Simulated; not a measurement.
Structure of NaCeSe2:

```cif
data_structure
_symmetry_space_group_name_H-M 'P 1'
_symmetry_Int_Tables_number 1
_cell_length_a 4.2359
_cell_length_b 4.2359
_cell_length_c 20.5959
_cell_angle_alpha 90.000
_cell_angle_beta 90.000
_cell_angle_gamma 120.000
_cell_volume 320.04
loop_
_atom_site_label
_atom_site_type_symbol
_atom_site_fract_x
_atom_site_fract_y
_atom_site_fract_z
_atom_site_occupancy
Na1 Na 0.66667 0.33333 0.83333 1
Ce1 Ce 0.00000 0.00000 0.00000 1
Se1 Se 0.33333 0.66667 0.92131 1
Se2 Se 0.00000 0.00000 0.74536 1
Na2 Na 0.33333 0.66667 0.16667 1
Ce2 Ce 0.66667 0.33333 0.33333 1
Se3 Se 0.00000 0.00000 0.25464 1
Se4 Se 0.66667 0.33333 0.07869 1
Na3 Na 0.00000 0.00000 0.50000 1
Ce3 Ce 0.33333 0.66667 0.66667 1
Se5 Se 0.66667 0.33333 0.58797 1
Se6 Se 0.33333 0.66667 0.41203 1
```

Basis of the simulation: the input geometry of an electronic-structure calculation (not necessarily at equilibrium); the starting structure was generated, so it need not be a known form of this composition.

**Predict radii and indices of the first 5 visible rings (3 % of the strongest or more) for λ = 0.4133 Å and a flat detector at 680 mm.**

```json
{"ring": "1", "radius": "41.0 mm", "2θ (°)": "3.45", "d (Å)": "6.87", "hkl": "003"}
{"ring": "2", "radius": "78.2 mm", "2θ (°)": "6.56", "d (Å)": "3.61", "hkl": "101"}
{"ring": "3", "radius": "94.7 mm", "2θ (°)": "7.93", "d (Å)": "2.99", "hkl": "104"}
{"ring": "4", "radius": "103.5 mm", "2θ (°)": "8.65", "d (Å)": "2.74", "hkl": "015"}
{"ring": "5", "radius": "124.0 mm", "2θ (°)": "10.33", "d (Å)": "2.30", "hkl": "107"}
```

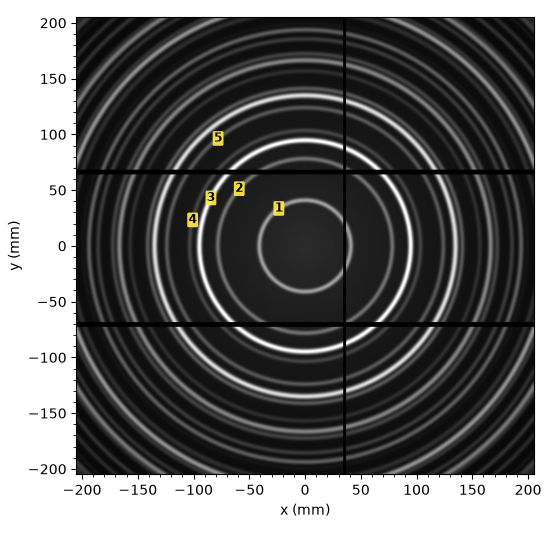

Simulated X-ray powder rings on a flat area detector normal to the beam: λ = 0.4133 Å, sample-to-detector distance 680 mm, axes in mm from the beam centre, for a fine-grained powder without texture. Kinematic intensities with B = 0.8 Å² for all atoms, without absorption; brightness goes as intensity to the power 0.5, clipped at the top. Reflections closer than the ring width show as one ring. The numbers mark the rings of the table.

Timing: the calculation behind this (4 atoms in its input, 2 SCF iterations) took 37 s of wall time on 4 threads (processor not recorded). The program was a development build.
